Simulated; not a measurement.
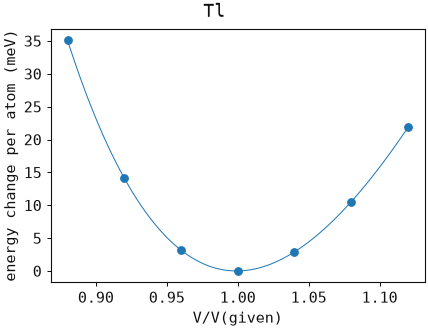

The picture above shows the energy change per atom against V/V(given) for Tl, space group Pm-3m (No. 221).

Cell as given: a = 3.381 Å, b = 3.381 Å, c = 3.381 Å, α = 90.00°, β = 90.00°, γ = 90.00°; 1 atom.

Computed with an electronic-structure code: plane-wave DFT, scalar-relativistic PAW made under PBE with cores redone for the functional, no dispersion; the given relaxed cell is scaled uniformly, energy at zero smearing counts from the unscaled cell, pressure at the given Fermi-Dirac smearing is positive in compression. Level: BLYP, no spin polarisation.

- wave cutoff: 420 eV
- smearing width: 0.1 eV
- k mesh: 11×11×11

V(given) is 38.65 Å³/atom.

This calculation gives: equilibrium volume 38.62 Å³/atom and bulk modulus 15.7 GPa.

Now the level changes from BLYP to PBEsol, each curve being scaled from that level's own relaxed cell. Predict the effect.

The equilibrium volume falls from 38.62 to 31.10 Å³/atom (−19 %) and the bulk modulus rises from 15.7 to 31.0 GPa (+97 %).

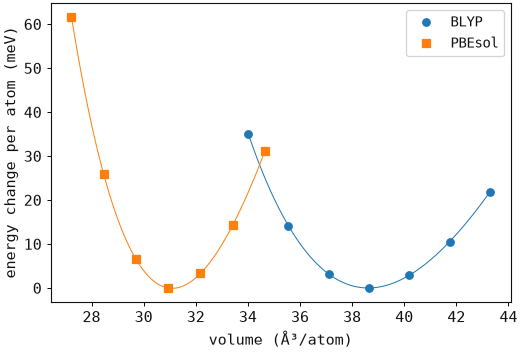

The two results together.

V0 and the bulk modulus come from third-order Birch–Murnaghan fits.

Wall-clock times: PBEsol equation of state (7 runs), 0.57 to 0.79 s each; BLYP equation of state (7 runs), 0.79 to 1.4 s each. They ran on 2 threads (processor not recorded). The times give a sense of scale, and aren't a controlled comparison. The program was a development build.
